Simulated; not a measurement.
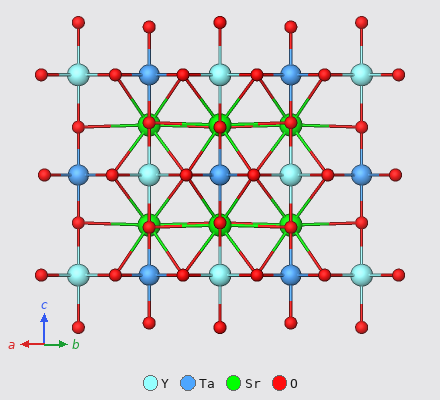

Sr₂YTaO₆ (Fm-3m, No. 225): the geometry relaxed (final pressure about 15 GPa) with DFT, PAW plane waves, pbe; the starting structure was generated, so it need not be a known form of this composition.

```
CELL_PARAMETERS angstrom
8.15949 0.00000 0.00000
0.00000 8.15949 0.00000
0.00000 0.00000 8.15949
ATOMIC_POSITIONS crystal
Y 0.00000 0.00000 0.00000
Ta 0.50000 0.00000 0.00000
Sr 0.25000 0.75000 0.75000
Sr 0.25000 0.25000 0.75000
O 0.26115 0.00000 0.00000
O 0.50000 0.76115 0.00000
O 0.73885 0.00000 0.00000
O 0.50000 0.23885 0.00000
O 0.50000 0.00000 0.76115
O 0.00000 0.00000 0.73885
Y 0.00000 0.50000 0.50000
Ta 0.50000 0.50000 0.50000
Sr 0.25000 0.25000 0.25000
Sr 0.25000 0.75000 0.25000
O 0.26115 0.50000 0.50000
O 0.50000 0.26115 0.50000
O 0.73885 0.50000 0.50000
O 0.50000 0.73885 0.50000
O 0.50000 0.50000 0.26115
O 0.00000 0.50000 0.23885
Y 0.50000 0.00000 0.50000
Ta 0.00000 0.00000 0.50000
Sr 0.75000 0.75000 0.25000
Sr 0.75000 0.25000 0.25000
O 0.76115 0.00000 0.50000
O 0.00000 0.76115 0.50000
O 0.23885 0.00000 0.50000
O 0.00000 0.23885 0.50000
O 0.00000 0.00000 0.26115
O 0.50000 0.00000 0.23885
Y 0.50000 0.50000 0.00000
Ta 0.00000 0.50000 0.00000
Sr 0.75000 0.25000 0.75000
Sr 0.75000 0.75000 0.75000
O 0.76115 0.50000 0.00000
O 0.00000 0.26115 0.00000
O 0.23885 0.50000 0.00000
O 0.00000 0.73885 0.00000
O 0.00000 0.50000 0.76115
O 0.50000 0.50000 0.73885
```

What will a dark-field STEM-like image along [110] show? Simulation: incoherent imaging, intensity Z^1.6 per atom, probe width 0.87 Å, thin sample. The probe carries 15 % of its weight in a tail 2.5 times as wide. The display is stretched by a gamma of 0.65; percentages refer to the linear signal.

Answer. The columns repeat on a centred rectangular net of 5.77 × 8.16 Å (plane group c2mm). The brightest columns hold 1 Ta per repeat; in falling brightness follow 1 Sr + 1 O (about 40 %), 1 Y (about 35 %). Brightness is counted from the darkest point of the image. The O columns make no clear peak of their own: they are too faint or too near a brighter column. The shortest distance between visible columns is 2.03 Å in projection. Along the beam the structure repeats every 5.77 Å (by the cell; the image doesn't show it).

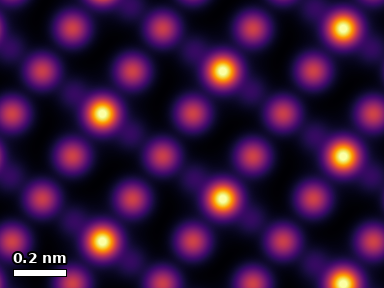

The simulated image.

Run time: the run behind this (10 atoms in its input) needed 60 s of wall time on 2 threads of Intel Xeon Platinum 8375C (Ice Lake). The command was `dft run input.yaml --threads 2 --pin off --max-ram 3584MiB --backend cpu --events-out ev --progress --plain --runs-dir out`. The host was shared with other jobs. The program was a development build.
